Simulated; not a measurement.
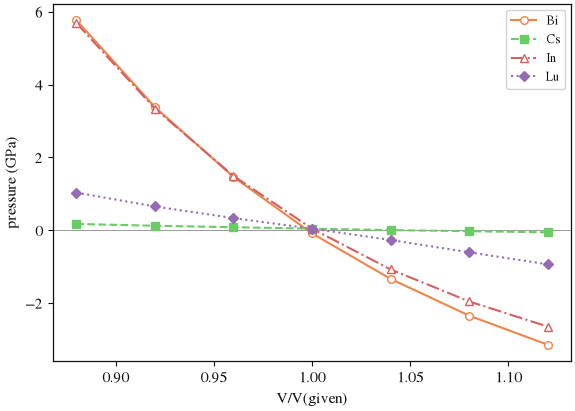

Plotted: pressure against V/V(given), with one curve for each element, for Bi, Cs, In and Lu (all in space group Fd-3m (No. 227)).

Method: plane-wave DFT, scalar-relativistic PAW made under PBE with cores redone for the functional, no dispersion; the given relaxed cell is scaled uniformly, energy at zero smearing counts from the unscaled cell, pressure at the given Fermi-Dirac smearing is positive in compression. Level: LDA, no spin polarisation.

- wave cutoff: 420 eV
- smearing width: 0.1 eV

Settings that differ: Bi: k mesh 9×9×9; Cs: k mesh 6×6×6; In: k mesh 10×10×10; Lu: k mesh 9×9×9; V(given) differs: Bi 44.91 Å³/atom, Cs 149.11 Å³/atom, In 33.76 Å³/atom, Lu 40.96 Å³/atom.

The numbers behind the figure:

Bi:
```csv
V/V(given),pressure (GPa)
0.88,5.77
0.92,3.38
0.96,1.46
1.00,-0.09
1.04,-1.34
1.08,-2.35
1.12,-3.15
```

Cs:
```csv
V/V(given),pressure (GPa)
0.88,0.17
0.92,0.12
0.96,0.08
1.00,0.04
1.04,0.00
1.08,-0.03
1.12,-0.06
```

In:
```csv
V/V(given),pressure (GPa)
0.88,5.69
0.92,3.34
0.96,1.49
1.00,0.04
1.04,-1.08
1.08,-1.96
1.12,-2.65
```

Lu:
```csv
V/V(given),pressure (GPa)
0.88,1.03
0.92,0.65
0.96,0.33
1.00,0.04
1.04,-0.27
1.08,-0.61
1.12,-0.94
```

Time and hardware: 28 timed runs behind this (inputs of 2 atoms) took 0.97 to 5.1 s of wall time each (median 1.9 s), on 2 threads of Arm Neoverse V1 (where recorded). Some hosts were shared with other jobs. The program was a development build.
